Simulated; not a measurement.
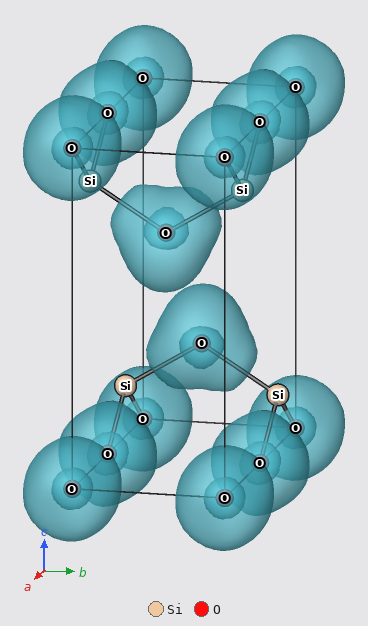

*SiO2. Isosurface of the electron localisation function at 0.7 (cyan), seen slightly off an axis. Core shells and regions of very low density are left out. Sticks mark near contacts.*

Space group Pmma; a structure generated by program, which may or may not match a known phase.

Level of theory: DFT PBE, scalar-relativistic, plane waves, PAW.

In a PAW calculation such maps are meaningful between the atoms, not at the nuclei.

Q: What do the ELF domains correspond to?

A: At this value the surface marks out four regions on O in which the atom's valence shell and bonds are merged, counted in one cell of 6 atoms. Regions shared between cells count once.

Values along some short contacts:
Si–O (1.62 Å): the ELF peaks at about 0.85 between the atoms (a shared but strongly polarised pair).

Q: How much charge does the calculation move between the atoms?

A: Electrons move from Si towards O. Bader charges: Si +3.28 and O −1.64 e.

Q: Metal or insulator at this level of theory?

A: It is gapped, with a Kohn–Sham gap of 5.2 eV on the k-point mesh (the band edges may lie off the mesh, which would make the gap smaller).

Time and hardware: the PBE single point behind this (6 atoms in its input) took 1.9 min (wall time) on one thread of Intel Xeon Platinum 8259CL (Skylake/Cascade Lake), with a peak memory of 0.53 GiB. The command was `dft run input.yaml --threads 1 --pin off --max-ram 2560MiB --backend cpu --events-out ev --progress --plain --runs-dir out`. The host was shared, and the program was a development build.
